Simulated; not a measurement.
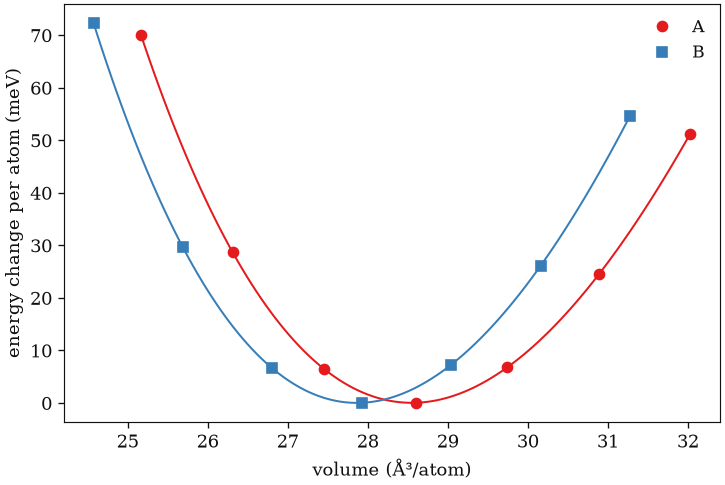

The figure compares two calculations of the energy against volume, each curve from its own zero. The first is for As, space group Fd-3m (No. 227).

The cell holds 2 atoms.

Method: plane-wave DFT, scalar-relativistic PAW made under PBE with cores redone for the functional, no dispersion; the given relaxed cell is scaled uniformly, energy at zero smearing counts from the unscaled cell, pressure at the given Fermi-Dirac smearing is positive in compression. Level: PBE, no spin polarisation.

| setting | value |
| --- | --- |
| wave cutoff | 420 eV |
| smearing width | 0.1 eV |
| k mesh | 10×10×10 |

In the second, the level changes from PBE to r2SCAN, each curve being scaled from that level's own relaxed cell. The second calculation uses wave cutoff 500 eV.

Which of A and B is the second calculation, and what did the change do?

B. The equilibrium volume falls from 28.55 to 27.86 Å³/atom (−2.4 %) and the bulk modulus rises from 46.2 to 49.7 GPa (+7.6 %).

V0 and the bulk modulus come from third-order Birch–Murnaghan fits.

Wall-clock times with 2 atoms in the input: PBE equation of state (7 runs), 3.3 to 5.9 s each; r2SCAN equation of state (7 runs), 9.5 to 15 s each. They ran on one thread of Intel Xeon Platinum 8259CL (Skylake/Cascade Lake). Each time covers all that its run computed. The hosts were shared with other jobs. The program was a development build.
